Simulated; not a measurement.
**Geometry relaxation of Sc**

The run: geometry relaxation of Sc (P6/mmm, 1 atom in the cell). Method and program: DFT, PBE, PAW with the program's default frozen-core files, scalar-relativistic, no spin polarisation.

Its volume is 0.52 times that of the source entry. It belongs to a series of runs on one base structure; here: shape and atoms relaxed at 0.52 of the volume.

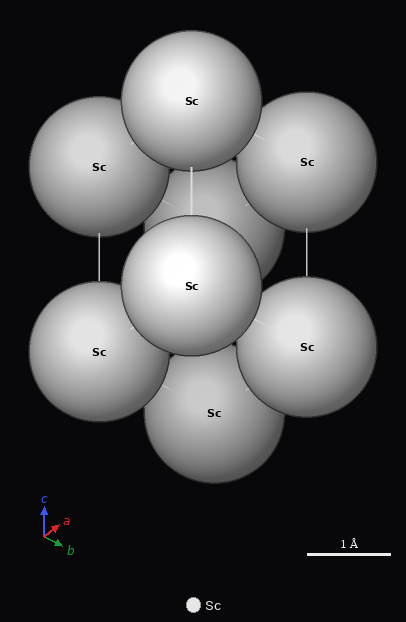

*The input geometry (spheres-only view of the cell of the calculation, seen at an oblique angle). An atom can appear more than once, as a periodic image.*

### Results in brief

| quantity | value |
| --- | --- |
| outcome | converged |
| space group (tolerance 0.01 Å) | P6/mmm (191) |
| electrons treated | 11 |
| free energy | −2133.5899 eV |
| Fermi energy | 18.578 eV |
| pressure | 76.10 GPa |
| final volume | 13.18 Å³ |
| largest force (length of the vector) at the end | under 0.001 eV/Å |
| final cell | a = 2.537 Å, b = 2.537 Å, c = 2.365 Å, α = 90.00°, β = 90.00°, γ = 120.00° |
| hardware | 1 thread of Arm Neoverse V1, 24 GiB of memory available, shared host |
| wall time | 7.6 s |
| peak memory | 0.31 GiB |

### Notes

The cell is under a pressure of 76 GPa at this level, so it is not at its volume of zero pressure.

### Input file
```yaml
crystal:
  lattice:
    - [2.5196382748, 0.0, 0.0]
    - [-1.2598191374, 2.1820707544, 0.0]
    - [0.0, 0.0, 2.3975142751]
  atoms:
    - { symbol: Sc, position: [0.0, 0.0, 0.0] }
kpoints:
  mp_grid: { grid: [15, 15, 14] }
scf:
  occupations: { method: fermi_dirac, width: 0.1 }
hamiltonian:
  xc: pbe
  pseudopotentials: { kind: paw }
output:
  forces: true
  stress: true
  write_density: true
  write_potential: true
  elf: true
  volumetric_format: npy
relax:
  f_tol: 0.005
  max_steps: 30
  cell: { stress_tol: 0.49, fix: [volume] }
```

Launched with:
```bash
dft run input.yaml --threads 1 --pin off --max-ram 2048MiB --backend cpu --events-out ev --progress --plain --runs-dir out
```

### Output
```
Engine: dft, aarch64-unknown-linux-gnu
Pseudopotentials: kind: paw
Pseudopotential: Sc, paw, valence charge 11, recommended cutoff 420 eV (normal), Sc.paw
Functional definition: PBE
  parameter kappa = 0.804
  parameter beta = 0.06672455060314922
  exchange = pbe_x(kappa = kappa, mu = beta*pi^2/3)
  correlation = pbe_c(beta = beta)
Crystal: 1 atoms, lattice volume = 13.182 Å³
Basis set: ecut = 420 eV, 255 PW (Γ), exchange–correlation on 36×36×36 points (8 copies of the dense FFT grid, shifted against one another)
Bands: 10, of which v1, the nominal top of the filled ones, is band 6 counted from 1 (5 counted from 0)
Symmetry: 24 space group operations
Space group: P6/mmm (ITA 191), of the structure as read, at distance tolerance 2.4e-5 Å
k-points: 216 of 3150
Non-local potential: Sc, projectors of the file, l = 0: 3, l = 1: 2, l = 2: 3, l = 3: 1
PAW form: soft (Blöchl's): semilocal exchange-correlation on the pseudo side does not see the compensation charge
PAW one-centre angular grid: Sc, 590 points (default); XC on 64 Gauss nodes
Initial density: superposition of atomic densities (neutral atoms: chi_scale 0, normalization atom), corrected by the library's trained network
Initial wavefunctions: pseudopotential atomic-orbital guess
Functional: x = pbe(κ = 0.804, μ = 0.2195149727645171), c = pbe(β = 0.06672455060314922)
SCF iter   1: F=—  HF=-2133.583613 eV  |F-HF|=—  |Δ(HF+E_count)|=         —  Δρ=9.44e-3  dr2=4.24e-3  ethr=1.77e-3  ⟨swp⟩=4.2  Hψ=11211  notcnv=0
preconditioner: auto → none  [metal: Δε(μ)=0.005 eV  Ē_g=23.155 eV  σ=0.100 eV  W_gap=0.01  n_scr=2 (ndim 8)  ℏωp=30.7 eV  f_vac=0.000  D(μ)=1.30/eV (n_scr^D=20)  sad-step TF]
SCF iter   2: F=—  HF=-2133.585464 eV  |F-HF|=—  |Δ(HF+E_count)|=   1.85e-3  Δρ=5.69e-3  dr2=1.84e-3  ethr=3.86e-5  ⟨swp⟩=1.0  Hψ=3889  notcnv=0
SCF iter   3: F=—  HF=-2133.586734 eV  |F-HF|=—  |Δ(HF+E_count)|=   1.27e-3  Δρ=7.25e-4  dr2=4.26e-5  ethr=1.67e-5  ⟨swp⟩=2.2  Hψ=2855  notcnv=0
SCF iter   4: F=—  HF=-2133.586718 eV  |F-HF|=—  |Δ(HF+E_count)|=   1.60e-5  Δρ=1.26e-4  dr2=7.73e-7  ethr=3.87e-7  ⟨swp⟩=2.2  Hψ=2867  notcnv=0
iter 5 did not close the SCF: its close was put off for the readings that it lacked (scf_convergence_deferred on its scf_iter line)
SCF iter   5: F=-2133.586720 eV  HF=-2133.586720 eV  |F-HF|=2.48e-8  |Δ(HF+E_count)|=   1.42e-6  Δρ=2.38e-5  dr2=5.68e-8  ethr=7.03e-9  ⟨swp⟩=2.1  Hψ=3090  notcnv=0
SCF iter   6: F=-2133.586720 eV  HF=-2133.586720 eV  |F-HF|=2.91e-9  |Δ(HF+E_count)|=   4.88e-9  Δρ=6.52e-6  dr2=5.44e-9  ethr=5.16e-10  ⟨swp⟩=4.1  Hψ=9864  notcnv=0
SCF 1 converged in 6 iterations: F = -2133.586720 eV  dr2 = 5.44e-9
  greatest PAW one-centre occupation: 0.998 electrons in one spin orbital (limit 2), on the Sc atom at site 0 (counted from 0), in its partial waves of l = 0
relax step   1: F+E_penalty+E_count = -2133.58671974 eV  Δ(F+E_penalty+E_count) = +0.000e0 eV  max|allowed force component| = 0.000e0 eV/Å  Δτ_max = 0.0000 Å  P = +75.898 GPa  Ω = 13.182 Å³  fix = [volume]  reactions: volume +75.898 GPa  (6 SCF iters, dr2 threshold 1.00e-7 eV, accepted)
Basis set: ecut = 420 eV, 253 PW (Γ), exchange–correlation on 36×36×36 points (8 copies of the dense FFT grid, shifted against one another)
Initial density: handed on by an earlier stage of this run
Initial wavefunctions: those handed on with the density
iter 1 solved again at ethr=1.98e-6 eV; its pass at ethr=3.10e-3 eV (dr2=2.17e-4 eV) is discarded
SCF iter   1: F=—  HF=-2133.588874 eV  |F-HF|=—  |Δ(HF+E_count)|=         —  Δρ=1.40e-3  dr2=2.68e-4  ethr=1.98e-6  ⟨swp⟩=2.1  Hψ=14036  notcnv=0
preconditioner: auto → none  [metal: Δε(μ)=0.007 eV  Ē_g=23.186 eV  σ=0.100 eV  W_gap=0.02  n_scr=2 (ndim 8)  ℏωp=30.7 eV  f_vac=0.000  D(μ)=1.29/eV (n_scr^D=20)]
SCF iter   2: F=—  HF=-2133.588779 eV  |F-HF|=—  |Δ(HF+E_count)|=   9.48e-5  Δρ=2.92e-4  dr2=1.04e-5  ethr=1.98e-6  ⟨swp⟩=2.0  Hψ=3025  notcnv=0
SCF iter   3: F=—  HF=-2133.588766 eV  |F-HF|=—  |Δ(HF+E_count)|=   1.36e-5  Δρ=6.51e-5  dr2=1.74e-7  ethr=9.45e-8  ⟨swp⟩=2.0  Hψ=3005  notcnv=0
SCF iter   4: F=-2133.588766 eV  HF=-2133.588766 eV  |F-HF|=7.22e-9  |Δ(HF+E_count)|=   6.40e-8  Δρ=1.33e-5  dr2=1.34e-8  ethr=9.09e-10  ⟨swp⟩=6.5  Hψ=8689  notcnv=0
SCF 2 converged in 4 iterations: F = -2133.588766 eV  dr2 = 1.34e-8
relax step   2: F+E_penalty+E_count = -2133.58876563 eV  Δ(F+E_penalty+E_count) = -2.046e-3 eV  max|allowed force component| = 0.000e0 eV/Å  Δτ_max = 0.0000 Å  P = +75.975 GPa  Ω = 13.182 Å³  energy of the carried Pulay correction = +1.212e-6 eV  fix = [volume]  reactions: volume +75.975 GPa  (4 SCF iters, dr2 threshold 1.00e-7 eV, accepted)
iter 1 solved again at ethr=5.48e-6 eV; its pass at ethr=3.10e-3 eV (dr2=6.02e-4 eV) is discarded
SCF iter   1: F=—  HF=-2133.590150 eV  |F-HF|=—  |Δ(HF+E_count)|=         —  Δρ=2.18e-3  dr2=6.42e-4  ethr=5.48e-6  ⟨swp⟩=1.4  Hψ=14190  notcnv=0
preconditioner: auto → none  [metal: Δε(μ)=0.025 eV  Ē_g=23.195 eV  σ=0.100 eV  W_gap=0.06  n_scr=0 (ndim 8)  ℏωp=30.7 eV  f_vac=0.000  D(μ)=1.27/eV (n_scr^D=20)]
SCF iter   2: F=—  HF=-2133.589923 eV  |F-HF|=—  |Δ(HF+E_count)|=   2.27e-4  Δρ=4.49e-4  dr2=2.46e-5  ethr=5.48e-6  ⟨swp⟩=1.7  Hψ=2653  notcnv=0
SCF iter   3: F=—  HF=-2133.589900 eV  |F-HF|=—  |Δ(HF+E_count)|=   2.27e-5  Δρ=1.01e-4  dr2=3.91e-7  ethr=2.24e-7  ⟨swp⟩=1.9  Hψ=2901  notcnv=0
SCF iter   4: F=-2133.589901 eV  HF=-2133.589901 eV  |F-HF|=1.10e-8  |Δ(HF+E_count)|=   1.51e-7  Δρ=1.29e-5  dr2=1.68e-8  ethr=9.09e-10  ⟨swp⟩=6.7  Hψ=9394  notcnv=0
SCF 3 converged in 4 iterations: F = -2133.589901 eV  dr2 = 1.68e-8
relax step   3: F+E_penalty+E_count = -2133.58990052 eV  Δ(F+E_penalty+E_count) = -1.135e-3 eV  max|allowed force component| = 0.000e0 eV/Å  Δτ_max = 0.0000 Å  P = +76.103 GPa  Ω = 13.182 Å³  energy of the carried Pulay correction = +3.029e-6 eV  fix = [volume]  reactions: volume +76.103 GPa  (4 SCF iters, dr2 threshold 1.00e-7 eV, accepted)
Basis set: ecut = 420 eV, 253 PW (Γ), exchange–correlation on 36×36×32 points (8 copies of the dense FFT grid, shifted against one another)
Initial wavefunctions: pseudopotential atomic-orbital guess (no wavefunctions were taken with the density)
iter 1 solved again at ethr=1.87e-8 eV; its pass at ethr=3.10e-3 eV (dr2=2.05e-6 eV) is discarded
SCF iter   1: F=—  HF=-2133.589948 eV  |F-HF|=—  |Δ(HF+E_count)|=         —  Δρ=4.33e-5  dr2=6.64e-8  ethr=1.87e-8  ⟨swp⟩=3.1  Hψ=16734  notcnv=0
preconditioner: auto → none  [metal: Δε(μ)=0.000 eV  Ē_g=23.189 eV  σ=0.100 eV  W_gap=0.00  n_scr=0 (ndim 8)  ℏωp=30.7 eV  f_vac=0.000  D(μ)=1.27/eV (n_scr^D=20)]
SCF iter   2: F=—  HF=-2133.589901 eV  |F-HF|=—  |Δ(HF+E_count)|=   4.77e-5  Δρ=1.77e-5  dr2=1.05e-8  ethr=6.04e-10  ⟨swp⟩=2.0  Hψ=3432  notcnv=0
SCF iter   3: F=—  HF=-2133.589901 eV  |F-HF|=—  |Δ(HF+E_count)|=   4.39e-9  Δρ=9.57e-6  dr2=2.12e-9  ethr=9.58e-11  ⟨swp⟩=1.0  Hψ=2165  notcnv=0
SCF iter   4: F=-2133.589901 eV  HF=-2133.589901 eV  |F-HF|=5.91e-12  |Δ(HF+E_count)|=   2.66e-9  Δρ=8.58e-7  dr2=6.52e-11  ethr=8.73e-12  ⟨swp⟩=5.3  Hψ=7753  notcnv=0
SCF 4 converged in 4 iterations: F = -2133.589901 eV  dr2 = 6.52e-11
relax step   4: F+E_penalty+E_count = -2133.58990073 eV  Δ(F+E_penalty+E_count) = -2.090e-7 eV  max|allowed force component| = 0.000e0 eV/Å  Δτ_max = 0.0000 Å  P = +76.102 GPa  Ω = 13.182 Å³  fix = [volume]  reactions: volume +76.102 GPa  stress off target by 4.37e-2 GPa on what of the cell is left free  SCF on the basis re-selected at this cell (its energy is not comparable with the rows above)  (4 SCF iters)
```

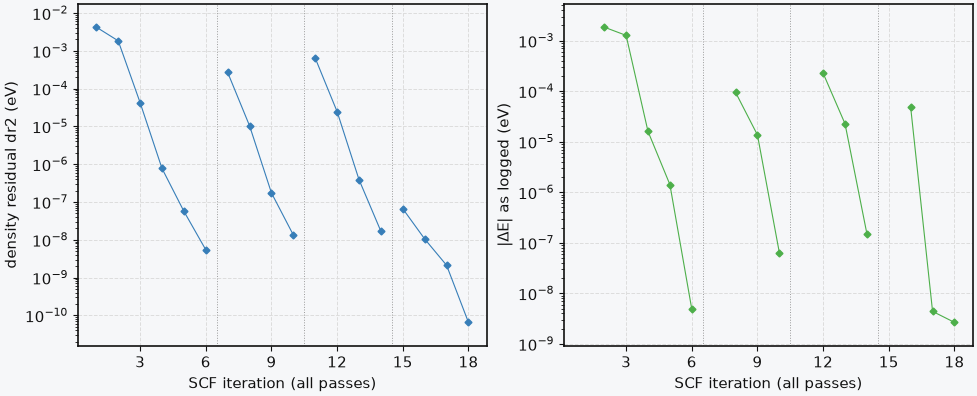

*Convergence of the self-consistent field: density residual dr2 and size of the energy change against the SCF iteration. The dotted lines part the SCF passes of the relaxation: geometry steps, rejected trials and re-solves on a re-selected basis.*

The passes take 6, 4, 4 and 4 iterations.

```
basis re-selected at this cell: Δ(F+E_penalty+E_count) = -2.090e-7 eV, ΔP = -0.002 GPa vs the last step (what re-selecting the basis moved, of the pressure what is left beyond the Pulay correction that the steps carried, after the strain that the cell walked since its last selection, with what the two solves' SCF thresholds leave and, on support functions, any second-order correction that the steps lacked; it is no measure of the basis error at this ecutwfc). The dense FFT grid was sized anew with the basis: this SCF ran on 18×18×16 points, the steps before it on 18×18×18, so part of this shift can come from that change (see relax.cell in the input reference). This SCF's stress stands 4.37e-2 GPa from its target on what of the cell is left free (relax.cell.stress_tol is 4.90e-1 GPa) and its largest allowed force component is 0.00e0 eV/Å (relax.f_tol is 5.00e-3 eV/Å): within both
SCF converged after 4 iterations
Free energy (F): -2133.589901 eV
Harris-Foulkes:  -2133.589901 eV  (|F-HF|=5.91e-12)
Internal energy: -2133.548344 eV  (E = F + TS)
E sigma→0 (E₀):  -2133.569122 eV
Entropy (-TS):   -0.041557 eV (-41.557 meV/atom)
Fermi energy:    18.578423 eV
--- Per-component energies (eV) ---
  E_band       = -58.098086
  E_kinetic    = 275.495421
  E_local      = -585.998493  (includes V_loc(G=0)·N_el)
  E_nonlocal   = 90.106996
  E_hartree    = 209.313661
  E_xc         = -108.458094
  E_vxc        = -134.849341  (∫ρ·V_xc dr)
  E_paw        = -959.000076  (= ΣΔE_a)
  E_vpaw       = -121.479859  (= ΣTr[D̂ρ^β])
  E_aug_tail   = 0.000009  (compensation charges beyond the density's cutoff)
  E_ewald      = -1055.007769
  E_smearing   = -0.041557  (= −TS)
  E_closure    = 0.000000  (closes the sum)
  Σ components = -2133.589901   (vs F -2133.589901, Δ=0.00e0)
--- Forces (eV/Å), atoms counted from 1 ---
  atom   1  Sc    -0.00000000    -0.00000000     0.00000000
  max |Σ_I F_I| component: 4.93e-32 eV/Å
--- Stress (GPa, compression-positive) ---
       76.079879       0.000000       0.000000
       -0.000000      76.079879       0.000000
        0.000000       0.000000      76.145488
  P = ⅓ Tr σ = 76.1017 GPa (761.017 kbar)
--- Band table (eV; the first three rows and the last of 216) ---
  k-point 0: bands = ["-30.2792", "-7.2243", "-7.2243", "-7.1608", "13.5399", "17.2286", "20.7957", "20.7957", "26.1828", "26.1828"]
  k-point 1: bands = ["-30.2488", "-7.3427", "-7.2093", "-7.2093", "13.7279", "17.4503", "20.8426", "20.8426", "25.9682", "25.9682"]
  k-point 2: bands = ["-30.1627", "-7.8355", "-7.1670", "-7.1670", "14.2361", "18.0826", "20.9767", "20.9767", "25.4010", "25.4010"]
  k-point 215: bands = ["-28.9099", "-9.5864", "-8.6916", "-8.6916", "16.5812", "16.5812", "21.7048", "21.7048", "27.2122", "33.6749"]
--- Relaxed structure (3 steps of the walk, 3 accepted, 1 SCFs on fresh bases) ---
  F+E_penalty+E_count = -2133.58990073 eV   max|allowed force component| = 0.000e0 eV/Å   (the final SCF, on the basis selected at the relaxed cell)
  cell:  # Å, volume = 13.1816 Å³
    - [2.536851828044443, 0.0, 0.0]
    - [-1.2684259140222216, 2.19697812872348, 0.0]
    - [0.0, 0.0, 2.365088476136234]
  atoms:
    - { symbol: Sc, position: [0.0, 0.0, 0.0] }
```

### File rho_z.tsv
```
# z_ang	rho[e/angstrom^3]
# format = dft-planar-average/11
# lattice	2.536851828	0.000000000	0.000000000
# lattice	-1.268425914	2.196978129	0.000000000
# lattice	0.000000000	0.000000000	2.365088476
# sites	1
# site	21	0.000000000	0.000000000	0.000000000
0.000000	1.745446e0
0.147818	1.654390e0
0.295636	1.392399e0
0.443454	1.022266e0
0.591272	6.646303e-1
0.739090	4.175840e-1
0.886908	2.924289e-1
1.034726	2.437455e-1
1.182544	2.316084e-1
1.330362	2.437455e-1
1.478180	2.924289e-1
1.625998	4.175840e-1
1.773816	6.646303e-1
1.921634	1.022266e0
2.069452	1.392399e0
2.217270	1.654390e0
```

### File v_z.tsv
```
# z_ang	v_es[eV]	v_tot[eV]
# format = dft-planar-average/11
# xc	pbe
# density_cutoff_ev	1680
# datasets	Sc=:simpson_from_first_knot:soft
# lattice	2.536851828	0.000000000	0.000000000
# lattice	-1.268425914	2.196978129	0.000000000
# lattice	0.000000000	0.000000000	2.365088476
# sites	1
# site	21	0.000000000	0.000000000	0.000000000
0.000000	-3.896508e0	-1.880401e1
0.147818	-2.821878e0	-1.756237e1
0.295636	1.203595e-1	-1.406741e1
0.443454	4.170891e0	-9.192585e0
0.591272	8.352970e0	-3.937665e0
0.739090	1.185678e1	6.317399e-1
0.886908	1.440782e1	4.035710e0
1.034726	1.602207e1	6.011157e0
1.182544	1.657586e1	6.504562e0
1.330362	1.602207e1	6.011157e0
1.478180	1.440782e1	4.035710e0
1.625998	1.185678e1	6.317399e-1
1.773816	8.352970e0	-3.937665e0
1.921634	4.170891e0	-9.192585e0
2.069452	1.203595e-1	-1.406741e1
2.217270	-2.821878e0	-1.756237e1
```

### Trajectory as extended XYZ (Å, eV, eV/Å), 4 frames, from step=1 to step=4
```
1
Lattice="2.5196 0.0000 0.0000 -1.2598 2.1821 0.0000 0.0000 0.0000 2.3975" Properties=species:S:1:pos:R:3:forces:R:3 step=1 energy=-2133.58672 pressure_GPa=75.90
Sc    0.0000    0.0000    0.0000    0.0000   0.0000   0.0000
1
Lattice="2.5265 0.0000 0.0000 -1.2632 2.1880 0.0000 0.0000 0.0000 2.3845" Properties=species:S:1:pos:R:3:forces:R:3 step=2 energy=-2133.58877 pressure_GPa=75.97
Sc    0.0000    0.0000    0.0000    0.0000   0.0000   0.0000
1
Lattice="2.5369 0.0000 0.0000 -1.2684 2.1970 0.0000 0.0000 0.0000 2.3651" Properties=species:S:1:pos:R:3:forces:R:3 step=3 energy=-2133.58990 pressure_GPa=76.10
Sc    0.0000    0.0000    0.0000    0.0000   0.0000   0.0000
1
Lattice="2.5369 0.0000 0.0000 -1.2684 2.1970 0.0000 0.0000 0.0000 2.3651" Properties=species:S:1:pos:R:3:forces:R:3 step=4 energy=-2133.58990 pressure_GPa=76.10
Sc    0.0000    0.0000    0.0000    0.0000   0.0000   0.0000
```

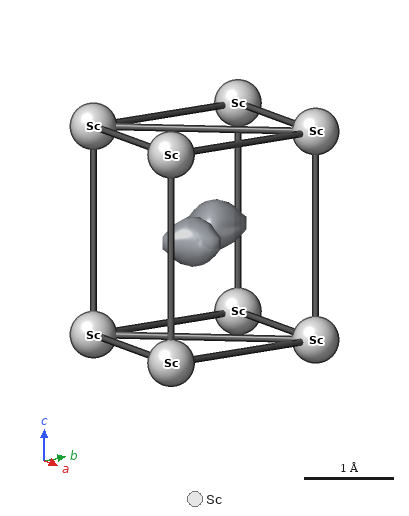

*Isosurface of the electron localisation function at 0.65 (grey), seen slightly off an axis. Core shells and regions of very low density are left out. Sticks mark near contacts. The outline is the cell set on symmetry axes.*

Profiles from the grid: Sc–Sc (2.37 Å): the ELF is about 0.05 at the midpoint; no localised pair between them. Sc–Sc (2.54 Å): the ELF is about 0.10 at the midpoint; no shared electron pair. In a PAW calculation such maps are meaningful between the atoms, not at the nuclei.

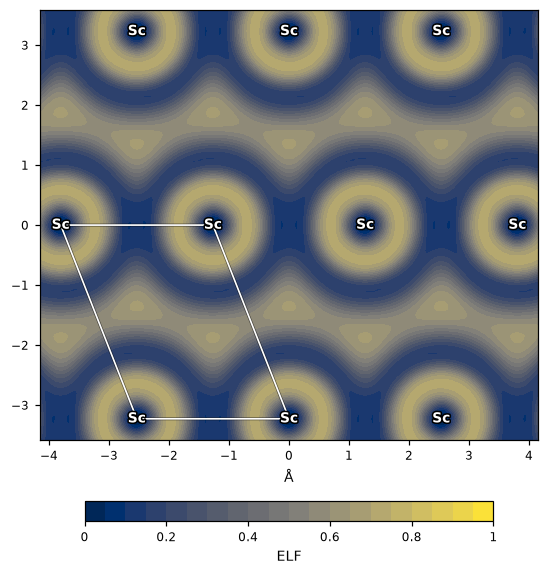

*Electron localisation function on the (011) plane of the conventional cell.*

The section cuts through Sc sites. Sc–Sc (2.54 Å): the ELF is about 0.10 at the midpoint (no localised pair between them). The strong features right at Sc lie inside the PAW spheres (semicore, d or f shells) and say nothing about bonding.
